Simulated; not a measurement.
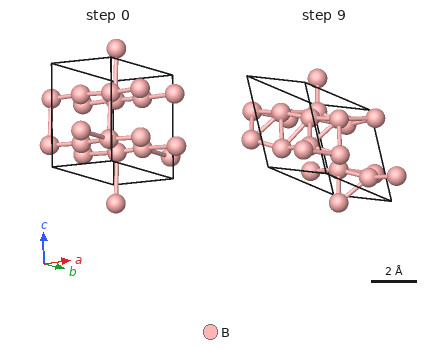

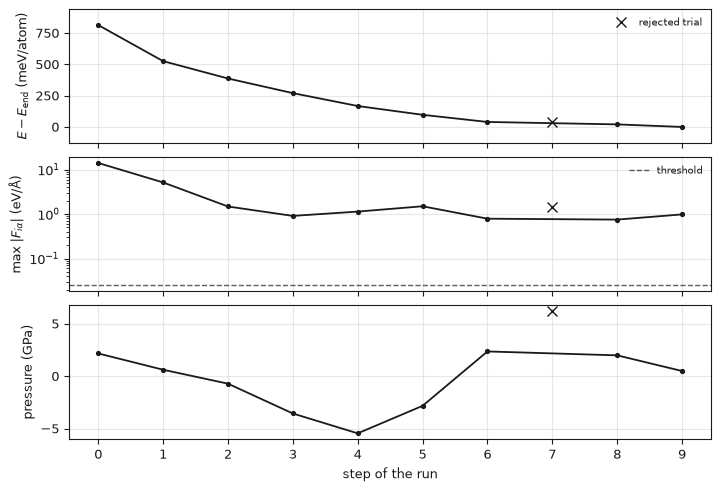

First and last geometry of a relaxation of solid B (a generated structure, set up in P1) (coarse preliminary run), with the history of the run. Style: ball-and-stick. Shown: the cell of the calculation, from a free direction.

These are results of an electronic-structure code, DFT PBE, scalar-relativistic, plane waves, PAW, not measurements. Settings: plane-wave cutoff 420 eV; k-point mesh 8 × 6 × 6; occupations gaussian; smearing width 0.2 eV; no spin polarisation; cell and atoms relaxed; force threshold 0.025 eV/Å; at most 60 steps.

What do the curves and the structures tell?

The run was cut off at its time limit before it had confirmed the relaxation, so the last structure need not be the relaxed one. Over 8 accepted moves (9 points after the start) the energy falls by 814 meV per atom. Largest force component: 14 eV/Å at the start, 0.98 eV/Å at the end. The pressure goes from 2.17 to 0.49 GPa. The line search rejected the trial step at point 7 of the run, counted from 0. The largest move relative to the cell is that of a B atom, 0.74 Å along [2 1 −1]. Cell: a 3.239 → 3.249 Å (+0.3 %), b 4.628 → 4.997 Å (+8.0 %), c 4.709 → 4.285 Å (−9.0 %), α 90.6° → 100.2°, β 92.3° → 113.8°. Volume −11.3 %. Near-neighbour distances that change, for instance: B–B 2.741 → 1.752 Å, B–B 2.327 → 3.299 Å, B–B 2.793 → 1.863 Å, B–B 2.663 → 1.801 Å. New bonds form: B–B (2.23 → 1.85 Å), B–B (2.30 → 1.80 Å), B–B (2.65 → 1.79 Å), B–B (2.67 → 1.89 Å). Among the angles between lasting bonds that change: B–B–B 95.2° → 64.7°, B–B–B 91.6° → 122.0°, B–B–B 95.7° → 66.0°. The space group stays P1 (No. 1).

| step | E − E(0), meV/atom | largest force component, eV/Å | pressure, GPa | volume, Å³/atom | note |
| --- | --- | --- | --- | --- | --- |
| 0 | 0.00 | 14.1387 | 2.17 | 8.816 |  |
| 1 | -288.23 | 5.1554 | 0.61 | 8.845 |  |
| 2 | -426.74 | 1.4818 | -0.72 | 8.748 |  |
| 3 | -543.68 | 0.9099 | -3.56 | 8.557 |  |
| 4 | -646.55 | 1.1383 | -5.45 | 8.332 |  |
| 5 | -716.78 | 1.4988 | -2.83 | 8.042 |  |
| 6 | -773.94 | 0.7873 | 2.36 | 7.841 |  |
| 7 | -770.29 | 1.4087 | 6.20 | 7.885 | rejected |
| 8 | -793.32 | 0.7511 | 1.98 | 7.821 |  |
| 9 | -813.79 | 0.9831 | 0.49 | 7.821 |  |

The PBE cell relaxation behind this (8 atoms in its input) was stopped at its time limit after 3.7 min of wall time on one thread of Arm Neoverse V2, with a peak memory of 0.48 GiB. The command was `dft run input.yaml --threads 1 --pin off --max-ram 2560MiB --backend cpu --events-out ev --progress --plain --runs-dir out`. The host was shared, so the time is rough. The program was a development build.
